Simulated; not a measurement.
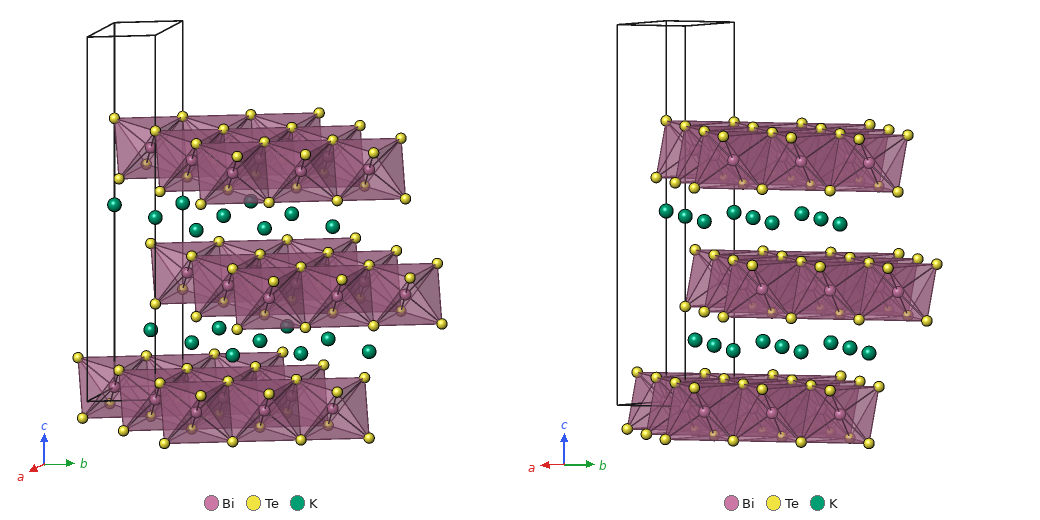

Polyhedra are drawn about Bi (bonds: Bi–Te below 3.5 Å); other atoms are plain spheres. Two views of the same piece.

KBiTe2 (space group R-3m, No. 166): the geometry relaxed at fixed volume with the program, DFT PBEsol, scalar-relativistic, plane waves, PAW; the starting structure was generated, so it need not be a known form of this composition.

### What figure surrounds each Bi atom, and what does it share with the other drawn polyhedra?

Bi: BiTe6 octahedron, sharing edges with six neighbours.

### What is the connectivity of the polyhedra: isolated, groups, chains, layers or framework?

They form layers of edge-sharing octahedra parallel to (001). Their corner atoms also have K as close neighbours (those links are not drawn).

### How far apart are the centres of linked polyhedra?

Centre to centre across a shared edge: 4.54 Å.

Run time: the PBEsol fixed-volume relaxation behind this (4 atoms in its input) needed 25 s of wall time on 4 threads (processor not recorded). The program was a development build.
